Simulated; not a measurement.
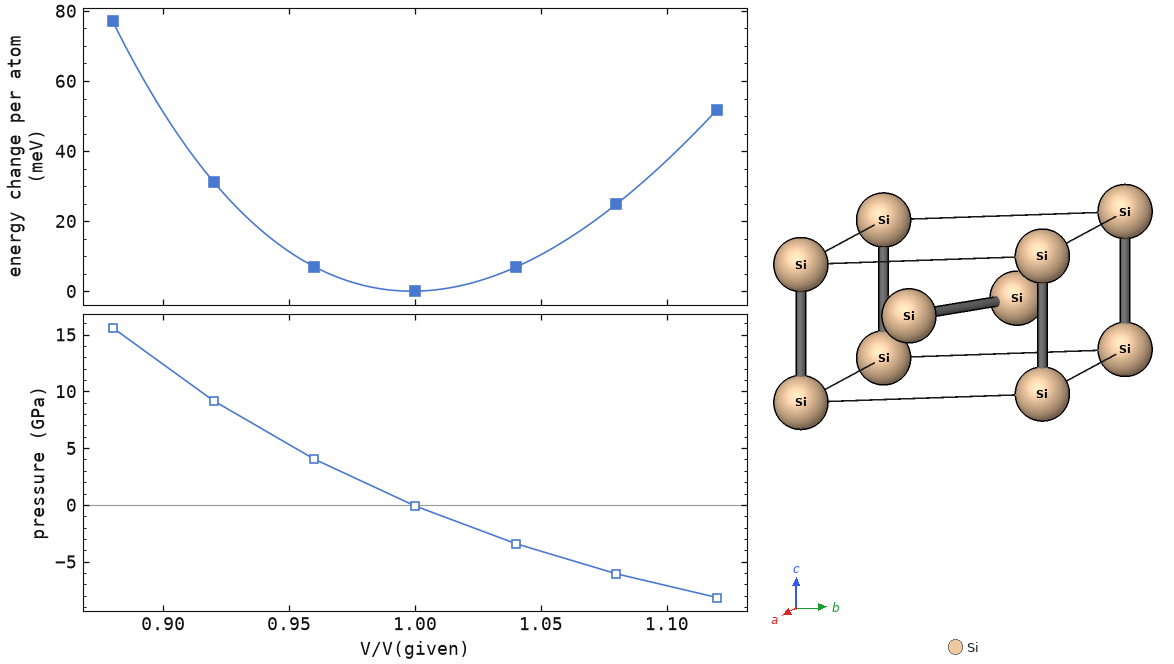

Computed with an electronic-structure code: plane-wave DFT, scalar-relativistic PAW made under PBE with cores redone for the functional, no dispersion; the given relaxed cell is scaled uniformly, energy at zero smearing counts from the unscaled cell, pressure at the given Fermi-Dirac smearing is positive in compression. Level: revPBE, no spin polarisation.

```
       setting   value
   wave cutoff  420 eV
smearing width  0.1 eV
        k mesh  9×9×14
```

Cell as given: a = 4.489 Å, b = 4.489 Å, c = 2.570 Å, α = 90.00°, β = 90.00°, γ = 120.00°; 3 atoms.

Figure. Energy change per atom and pressure against V/V(given) for Si, space group P6/mmm (No. 191). The conventional cell is drawn beside the plot.

V(given) is 14.95 Å³/atom.

A third-order Birch–Murnaghan fit gives V0 = 14.93 Å³/atom, B0 = 92.9 GPa and B′ = 4.4. The energy change per atom is 76.98 meV at V/V(given) 0.88 and 51.82 meV at 1.12; the lowest computed point is at V/V(given) 1.00 (0.00 meV). The pressure falls from 15.59 GPa at V/V(given) 0.88 to −8.16 GPa at 1.12, and changes sign near 1.00.

One of the inputs:
```
crystal:
  lattice:
    - [4.4284967534, 0.0, 0.0]
    - [-2.2142483767, 3.835190689, 0.0]
    - [0.0, 0.0, 2.5355002148]
  atoms:
    - { symbol: Si, position: [1.0, 0.0, 0.0] }
    - { symbol: Si, position: [0.3333333333, 0.6666666667, 0.5] }
    - { symbol: Si, position: [0.6666666667, 0.3333333333, 0.5] }
hamiltonian:
  xc: revpbe
  pseudopotentials:
    kind: paw
    paw:
      Si: "pseudopotentials/Si.paw"
basis:
  ecutwfc: 420
  fft_grid_basis: typed
kpoints:
  mp_grid: { grid: [9, 9, 14], shift: [0, 0, 0] }
magnetization:
  spin_polarized: false
scf:
  occupations: { method: fermi_dirac, width: 0.1 }
  lower_state_search: "off"
output:
  stress: true
  write_density: true
  write_potential: true
  elf: true
  volumetric_format: npy
```

Run times: 7 timed runs behind this (revPBE equation of state; inputs of 3 atoms) took 1.1 to 1.6 s of wall time each (median 1.4 s), on 2 threads (processor not recorded). The program was a development build.
